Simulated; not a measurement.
System: KI, space group R-3m, 2 atoms in the cell, rocksalt type, epitaxial (111) strain −4.6%.

```xyz
2
Lattice="0.2250 3.6073 3.6073 3.6073 0.2250 3.6073 3.6073 3.6073 0.2250" Properties=species:S:1:pos:R:3 pbc="T T T"
K     0.0000    0.0000    0.0000
I     3.7198    3.7198    3.7198
```

Level of theory: DFT, HSE06, plane waves, PAW, no spin polarisation, 4×4×4 k mesh, 420 eV cutoff.

What does the calculation give for the electronic structure?

There is a gap; over the k points computed it is 4.90 eV (direct among those points). The upper group of valence states starts about 1.6 eV under the valence-band top, with a gap beneath it; it holds about 6 electrons a cell. Within the window shown, the tallest peak of the filled states lies 0.6 eV under the valence-band top, at about 6 states per eV and cell.

Spin-orbit coupling is left out, which matters for I.

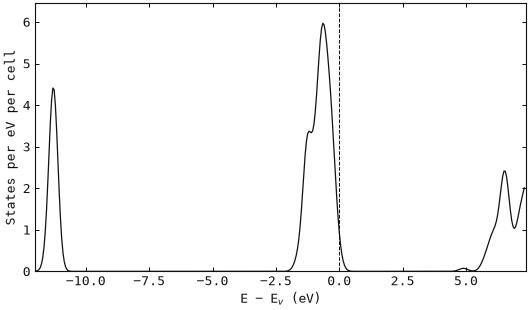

Density of states. Energies are counted from the top of the valence band. The curve is built from the levels of the k mesh with Gaussians 0.4 eV wide, which also blur the band edges.

The HSE06 single point behind this (2 atoms in its input) needed 37 s of wall time on 4 threads of Intel Xeon Platinum 8259CL (Skylake/Cascade Lake). The command was `dft run input.yaml --threads 4 --pin off --max-ram 3686MiB --backend cpu --events-out ev --progress --plain --runs-dir out`. The host was shared with other jobs. The program was a development build.
